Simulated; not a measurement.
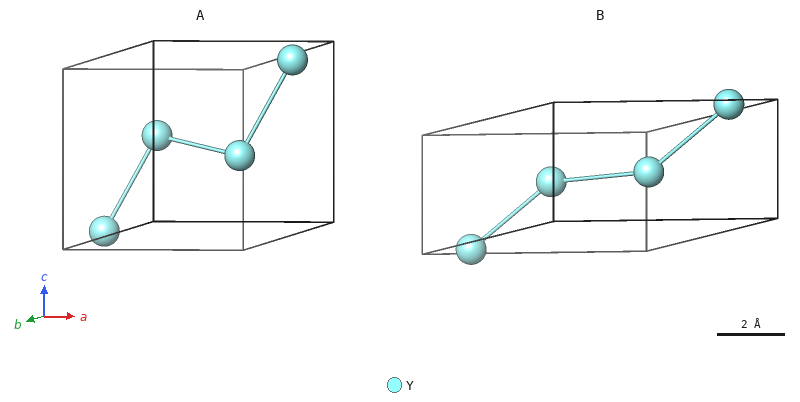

Two geometries of crystalline Y (built on the alpha-gallium_64 type), drawn at one scale. One is the start of a relaxation, the other its converged end. Style: ball-and-stick. Shown: the cell of the calculation, from a free direction.

The calculation used DFT PBEsol, scalar-relativistic, plane waves, PAW. Set-up: plane-wave cutoff 420 eV; k-point mesh 10 × 10 × 8; occupations gaussian; smearing width 0.1 eV; no spin polarisation; cell and atoms relaxed; force threshold 0.01 eV/Å; at most 80 steps.

Which of the two is the end point?

Structure B is the relaxed one. Case: alpha-gallium type (Cmce, No. 64). After 14 accepted moves (16 points after the start) the energy has fallen by 2.758 eV per cell of the calculation. Largest force component: 0.12 eV/Å at the start, 0.00071 eV/Å at the end. The pressure goes from 0.51 to 0.00 GPa. At 2 points the geometry stayed and the basis and grid were re-selected for the new cell (energy shift of 25.9 meV per cell of the calculation at most each time). The largest moves relative to the cell, 0.34 Å, are those of Y atoms. The volume changes by −10.5 %, with a = b 5.415 → 6.751 Å (+24.7 %), c 5.511 → 3.632 Å (−34.1 %), γ 118.9° → 130.1°. Near-neighbour distances that change, for instance: Y–Y 5.511 → 3.632 Å, Y–Y 4.548 → 3.379 Å, Y–Y 3.410 → 3.966 Å, Y–Y 2.974 → 3.361 Å. New near contacts form: Y–Y (4.55 → 3.38 Å). Among the angles between lasting bonds that change: Y–Y–Y 113.1° → 66.7°, Y–Y–Y 106.5° → 146.6°, Y–Y–Y 61.8° → 72.8°. The space group (tolerance 0.01 Å) goes from Cmce (No. 64) to Fmmm (No. 69).

Time and hardware: the PBEsol cell relaxation behind this (4 atoms in its input) took 9.5 min of wall time on one thread (processor not recorded). The program was a development build.
